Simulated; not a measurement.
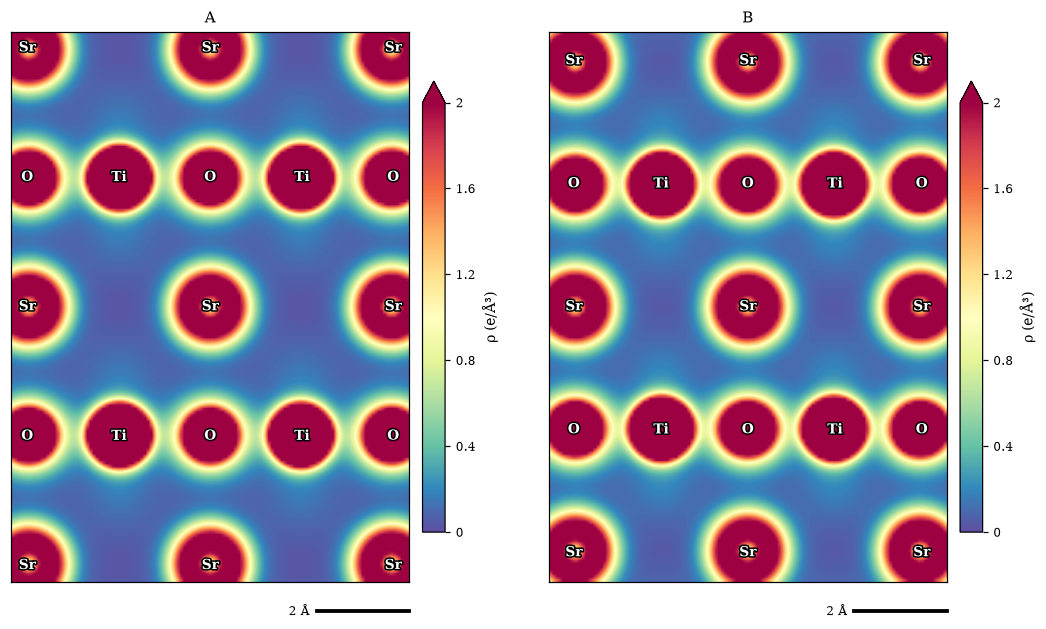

SrTiO3. The valence charge density (pseudo) of two cells that differ in size, on the (011̄) plane of each (indices in the axes of the calculation cell), at one length scale and on one colour scale: A has 12.3 Å³ an atom and B 10.6.

Computed with an electronic-structure code, DFT, PBE, plane waves, PAW.

Question: What changes from the larger cell to the smaller?

Answer: From the larger cell to the smaller, the shortest Sr–O contact goes from 2.79 to 2.65 Å, and the density at its midpoint from 0.14 to 0.19 e/Å³; Ti–O goes from 1.97 to 1.88 Å, and the density at its midpoint from 0.68 to 0.85 e/Å³; the pressure goes from −1.2 to 34 GPa; the Kohn–Sham gap goes from 1.8 eV to 2.1 eV.

Cost: of two timed runs behind this (PBE single point), the shorter needed 0.95 s of wall time and the longer 1.3 s, on 2 threads of AMD EPYC 7R13 (Zen 3). Shared hosts; development build.
